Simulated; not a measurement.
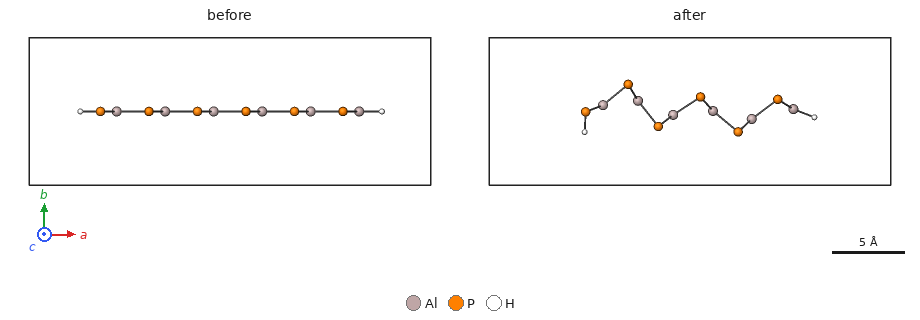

The structure of a wire of composition Al3P3H before (left) and after (right) a relaxation, at one scale.

The picture is a ball-and-stick view of the 2 repeat of the cell, with the vacuum cut short, seen along the c axis.

Case: zigzag ribbon, 6 formula units a period, edges capped with H.

All numbers below come from an electronic-structure code, DFT PBE, scalar-relativistic, plane waves, PAW.

Input file:
```yaml
crystal:
  lattice:
    - [30.2, 0.0, 0.0]
    - [0.0, 9.3, 0.0]
    - [0.0, 0.0, 3.9395177519]
  atoms:
    - { symbol: Al, position: [0.2334210044, 0.4998658815, 0.5] }
    - { symbol: Al, position: [0.3463919465, 0.4998658815, 1.0] }
    - { symbol: Al, position: [0.4593628886, 0.4998658815, 0.5] }
    - { symbol: Al, position: [0.5723338308, 0.4998658815, 1.0] }
    - { symbol: Al, position: [0.6853047729, 0.4998658815, 0.5] }
    - { symbol: Al, position: [0.798275715, 0.4998658815, 1.0] }
    - { symbol: P, position: [0.1957640237, 0.5001341185, 1.0] }
    - { symbol: P, position: [0.3087349658, 0.5001341185, 0.5] }
    - { symbol: P, position: [0.4217059079, 0.5001341185, 1.0] }
    - { symbol: P, position: [0.53467685, 0.5001341185, 0.5] }
    - { symbol: P, position: [0.6476477922, 0.5001341185, 1.0] }
    - { symbol: P, position: [0.7606187343, 0.5001341185, 0.5] }
    - { symbol: H, position: [0.8512558156, 0.5000545746, 1.0] }
    - { symbol: H, position: [0.1487441844, 0.4999666534, 1.0] }
basis:
  ecutwfc: 420
kpoints:
  mp_grid: { grid: [1, 1, 14] }
hamiltonian:
  xc: pbe
scf:
  occupations: { method: gaussian, width: 0.05 }
output:
  forces: true
  stress: true
  eigenvalues: true
  populations: true
  write_density: true
  write_potential: true
  elf: true
  volumetric_format: npy
relax:
  adjacent_minimum: "off"
  f_tol: 0.02
  max_steps: 45
  cell: { fix: [a, b, alpha, beta, gamma], stress_tol: 0.03 }
```

Command:
```bash
dft run input.yaml --threads 4 --pin off --max-ram 11264MiB --backend cpu --events-out ev --progress --plain --runs-dir out
```

**Describe what moved and what it gained.**

The relaxation stopped without meeting its thresholds, so the last structure isn't shown to be converged. It used up its limit of 45 steps. Over 43 accepted moves (44 points after the start) the energy falls by 0.691 eV per cell of the calculation. The largest force component goes from 0.51 to 0.034 eV/Å. The line search rejected the trial step at point 12 of the run, counted from 0. The atom that moves furthest relative to the centre of the atoms is H14 (3.44 Å). Largest moves by element: H 3.44 Å, P 2.33 Å, Al 1.90 Å. Along the periodic axis the drawn cell goes c 7.879 → 7.652 Å (−2.9 %). Near-neighbour distances that change, for instance: Al2–P8 2.274 → 2.338 Å, Al3–P9 2.274 → 2.329 Å, Al4–P10 2.274 → 2.323 Å, Al1–P7 2.274 → 2.314 Å. Bond angles that change, for instance: Al1–P8–Al2 120.0° → 85.1°, Al2–P9–Al3 120.0° → 90.1°, Al4–P11–Al5 120.0° → 93.8°. Cost: 13 min on 4 threads of AMD EPYC 7R43 64-Core Processor (Zen 3), on a shared host, peak memory 1.6 GiB.
